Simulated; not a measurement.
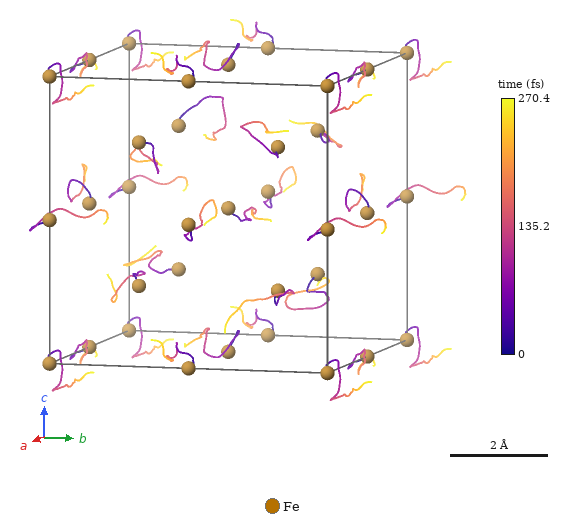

First-principles dynamics of a 16-atom cell of Fe, 270 fs long. The cell was cut from the bcc crystal. Lines trace each atom's path, coloured by time; spheres stand at the starting positions. Seen slightly off an axis in the simulation cell.

Level of theory: DFT PBE, scalar-relativistic, plane waves, PAW. Settings: plane-wave cutoff 420 eV; k-point mesh 2 × 2 × 2; Fermi-Dirac smearing 0.36 eV; low-accuracy preset; volume 1.15 times that of the reference cell; Langevin thermostat (NVT); set temperature 4200 K; time step 3.38 fs; friction 0.02 per fs.

The input:
```yaml
accuracy: low
crystal:
  lattice:
    - [6.013738, 0.0, 0.0]
    - [0.0, 6.013738, 0.0]
    - [0.0, 0.0, 6.013738]
  atoms:
    - { symbol: Fe, position: [0.0, 0.0, 0.0] }
    - { symbol: Fe, position: [0.5, 0.0, 0.0] }
    - { symbol: Fe, position: [0.0, 0.5, 0.0] }
    - { symbol: Fe, position: [0.0, 0.0, 0.5] }
    - { symbol: Fe, position: [0.25, 0.25, 0.25] }
    - { symbol: Fe, position: [0.5, 0.5, 0.0] }
    - { symbol: Fe, position: [0.5, 0.0, 0.5] }
    - { symbol: Fe, position: [0.75, 0.25, 0.25] }
    - { symbol: Fe, position: [0.0, 0.5, 0.5] }
    - { symbol: Fe, position: [0.25, 0.75, 0.25] }
    - { symbol: Fe, position: [0.25, 0.25, 0.75] }
    - { symbol: Fe, position: [0.5, 0.5, 0.5] }
    - { symbol: Fe, position: [0.75, 0.75, 0.25] }
    - { symbol: Fe, position: [0.75, 0.25, 0.75] }
    - { symbol: Fe, position: [0.25, 0.75, 0.75] }
    - { symbol: Fe, position: [0.75, 0.75, 0.75] }
basis:
  ecutwfc: 420.0
kpoints:
  mp_grid: { grid: [2, 2, 2] }
hamiltonian:
  xc: pbe
scf:
  occupations: { method: fermi_dirac, width: 0.36 }
  lower_state_search: "off"
md:
  timestep: 3.38
  n_steps: 80
  ensemble: nvt_langevin
  temperature: 4200.0
  initial_velocities: maxwell_boltzmann
  seed: 273701
  friction: 0.02
```

Command:
```bash
dft run input.yaml --threads 2 --pin off --max-ram 5120MiB --backend cpu --events-out ev --progress --plain --runs-dir out
```

> What do the traces tell about the motion?

Root-mean-square distances from the starting positions over the second half, with the common drift of all atoms taken out: Fe 0.74 Å. Against the typical shortest distance between atoms in the first frame, about 2.6 Å these are large excursions, but over 270 fs one can't yet tell strong vibration from the start of diffusion.

Limits of the set-up: the k-point mesh may be coarse for a cell with partly filled bands; the program's low-accuracy preset was used.

Cost: 13 min on 2 threads of Arm Neoverse V2 (shared host), peak memory 0.99 GiB.
